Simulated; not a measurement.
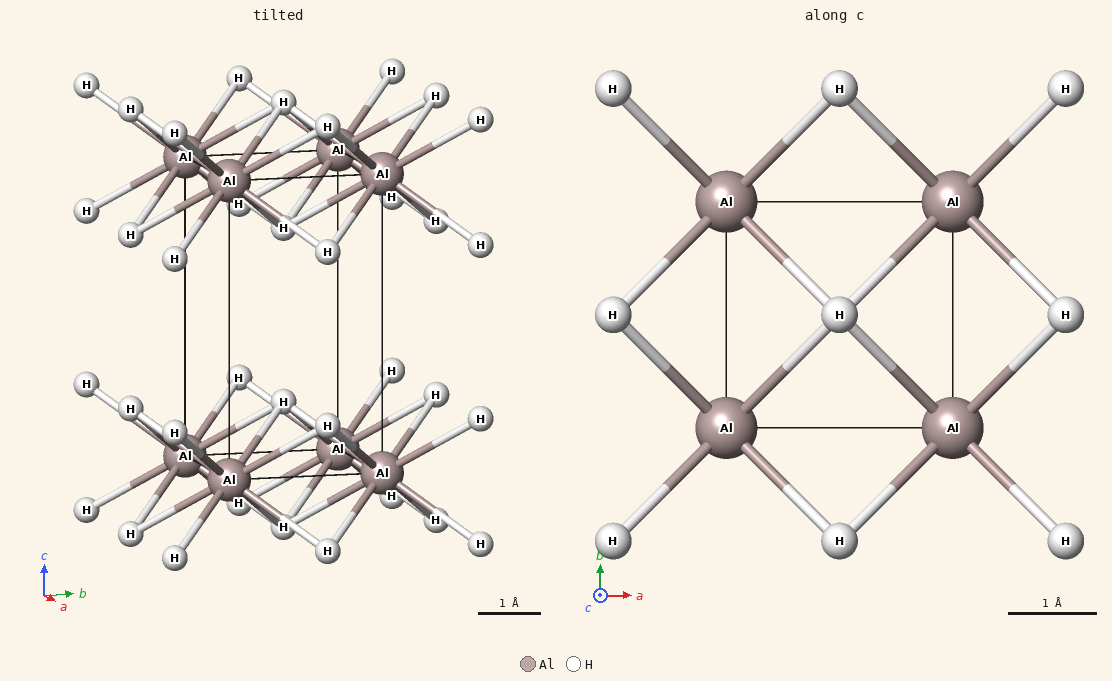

An orthographic ball-and-stick view of the structure, slightly off an axis and along the c axis. One conventional unit cell is framed, with atoms on its boundary repeated. Some neighbours outside the box are added. Cell: a = 2.58 Å, b = 2.58 Å, c = 4.91 Å, α = 90.00°, β = 90.00°, γ = 90.00°.

The initial geometry was a structure type filled with these elements by a generator (whether the compound takes this form wasn't checked). Earlier steps of the study may have refined or changed the cell and positions. It was the input of a calculation with the program.

Characterise what is shown.

The structure is one of AlH₂. It belongs to space group P4/mmm (No. 123) and has a primitive tetragonal lattice. In the cell are 1 Al, 2 H, which makes 1 formula unit. The Al atoms are each bonded to eight H in a distorted cubic arrangement at about 2.1 Å. The H atoms are each bonded to four Al at about 2.1 Å. Some metal-metal contacts may not be counted. The contacts within bonding distance build AlH2 layers parallel to (001).

The calculation used an electronic-structure code, DFT PBE, scalar-relativistic, plane waves, PAW, with an energy cutoff of 420 eV, the zone sampled with 18×18×10 points, Gaussian smearing of 0.1 eV, no spin polarisation.

What is the band gap, if any?

No gap: in this calculation bands cross the Fermi level.

What are the atomic charges by Bader's partition?

Al +1.48 e; H -0.74 e.

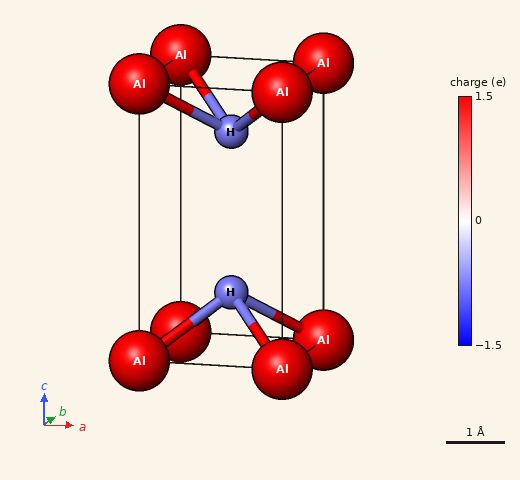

The atoms coloured by those charges. The run's cell of 3 atoms is drawn.

Is this an equilibrium geometry for the method given?

Yes. All forces vanish to within 0.01 eV/Å. The pressure is 0.0 GPa, close to zero.

The PBE single point behind this (3 atoms in its input) took 22 s of wall time on one thread of Intel Xeon 6975P-C (Granite Rapids), with a peak memory of 0.44 GiB. The command was `dft run input.yaml --threads 1 --pin off --max-ram 2560MiB --backend cpu --events-out ev --progress --plain --runs-dir out`. The host was shared, so the time is rough. The program was a development build.
